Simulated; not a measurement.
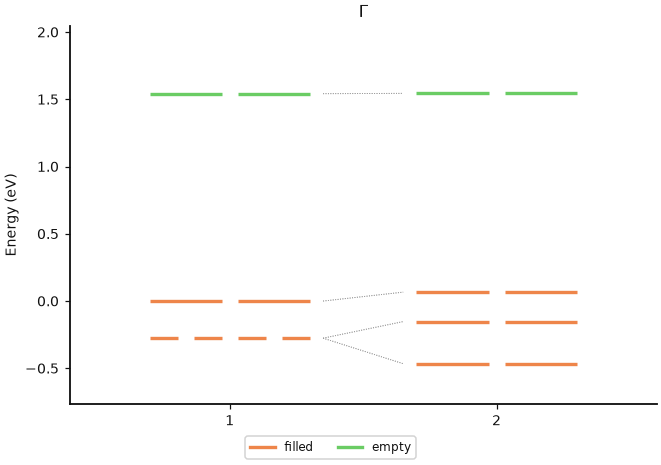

Levels at Γ, each bar one state with spin counted. Zero is the valence top without spin-orbit coupling, and the two sets are aligned on the mean of the six top valence states at Γ.

System: tetragonally strained zincblende ZnSe, space group I-4m2, 2 atoms in the primitive cell, relaxed with r2SCAN, then under +4 % epitaxial xy strain; a = 4.166 Å, c = 5.387 Å (tetragonal axes). Run without spin-orbit coupling: r2SCAN, built-in PAW set, 8×8×8 k mesh, 500 eV cutoff, fixed occupations. Run with it: r2SCAN, built-in PAW set, 8×8×8 k mesh, 500 eV cutoff, Fermi-Dirac smearing of 0.02 eV. Neither carries moments.

### Which column includes spin-orbit coupling?

Column 2: it splits levels that are degenerate in column 1.

### What happens to the direct gaps?

The vertical gap goes from 1.54 to 1.48 eV at Γ.

### And the smallest gap over all k points computed?

It narrows from 1.54 eV (valence top at Γ, conduction bottom at Γ) to 1.48 eV.

The PAW data sets were made with another functional. LDA, GGA and most meta-GGA functionals understate gaps.

Timing: of two timed runs behind this (inputs of 2 atoms), the shorter needed 5.9 s of wall time and the longer 71 s, on 2 threads of AMD EPYC 7R13 (Zen 3), plus one NVIDIA H100 GPU for one of the runs. Among them: r2SCAN single point, 5.9 s on 2 threads. The hosts were shared with other jobs. The program was a development build.
